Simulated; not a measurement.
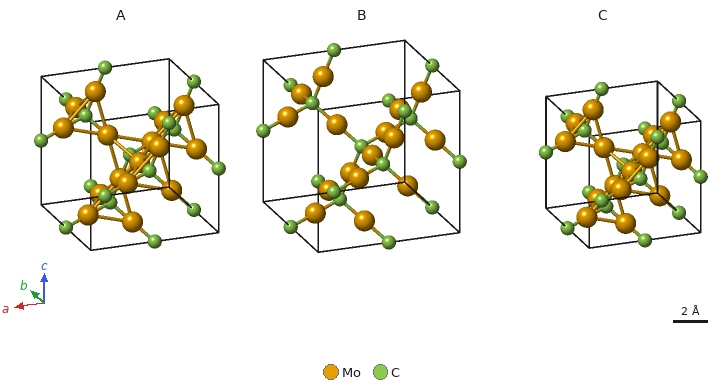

3 geometries from one relaxation of solid Mo$_{2}$C (built on the beta-cristobalite_227 type) (coarse preliminary run), in shuffled order. A ball-and-stick model of the conventional cell (4 times the calculation's cell), seen from a free direction. Lengths and directions refer to the drawn axes.

Case: beta-cristobalite type (Fd-3m, No. 227).

Computed with DFT PBE, scalar-relativistic, plane waves, PAW. Set-up: plane-wave cutoff 420 eV; k-point mesh 4 × 4 × 4; occupations gaussian; smearing width 0.1 eV; no spin polarisation; cell and atoms relaxed; force threshold 0.04 eV/Å; at most 70 steps.

Order the frames from highest to lowest energy.

Answer. C, A, B. They are steps 0, 3, 10, at +36.257 eV per cell of the calculation, +5.318 eV per cell of the calculation relative to the last. After 8 accepted moves (10 points after the start) the energy has fallen by 36.257 eV per cell of the calculation. All forces vanish by symmetry, so only the cell relaxes. Pressure: 218.90 GPa at the start and 0.02 GPa at the end. The SCF was repeated twice at an unchanged geometry on a basis and grid sized afresh for the cell, which shifted the energy by 1.175 eV per cell of the calculation at most. No atom moves by more than 0.005 Å relative to the cell. Cell: a = b = c 7.039 → 8.935 Å (+26.9 %). Volume +104.5 %. Near-neighbour distances that change, for instance: Mo–Mo 2.489 → 3.159 Å, C–Mo 1.524 → 1.934 Å. The space group stays Fd-3m (No. 227). Cost: 31 s on 1 thread of Arm Neoverse V1, on a shared host, peak memory 0.42 GiB.
